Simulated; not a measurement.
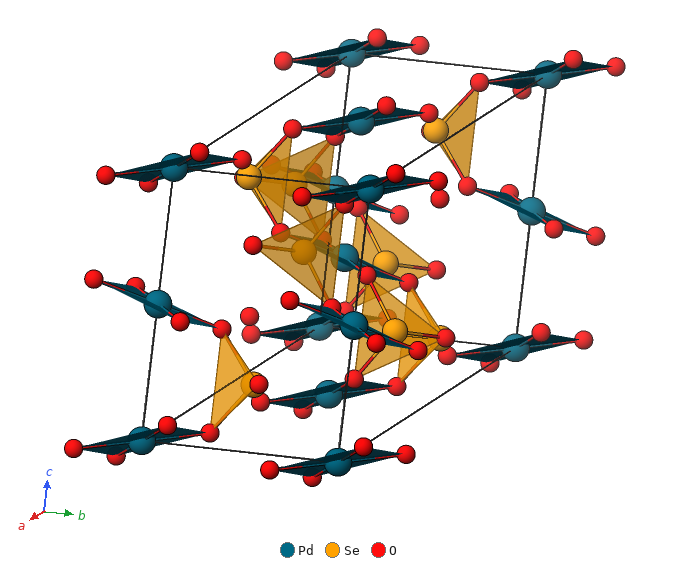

We look at a polyhedral model of the crystal slightly off an axis. The outline marks the conventional unit cell. A few atoms beyond the faces are included.

The box has a = 12.198 Å, b = 5.550 Å, c = 7.200 Å, α = 90.00°, β = 107.90°, γ = 90.00°.

Bonds shown: O–Pd up to 2.56 Å, O–Se up to 2.16 Å (cut-off distances).

The composition is PdSe₂O₅.

Q: State the lattice type.

A: Base-centred monoclinic.

Q: To which atoms is each Pd bonded?

A: Each Pd has four O in a distorted square planar arrangement at about 2.0 Å.

Q: Which atoms are bonded to Se?

A: Each Se has three O in a trigonal pyramidal arrangement at about 1.7 to 1.8 Å.

Q: What is the topology of the bonding, in broad terms?

A: The bonds build PdSe2O5 chains along [001].

It goes back to a measured structure from the Crystallography Open Database. Earlier steps of the study may have refined or changed the cell and positions. It went into a calculation with the program.

Run time: the run behind this (16 atoms in its input) took 4.1 min of wall time on 4 threads of Intel Xeon at 2.7 GHz, with a peak memory of 2.5 GiB. The host was shared, and the program was a development build.
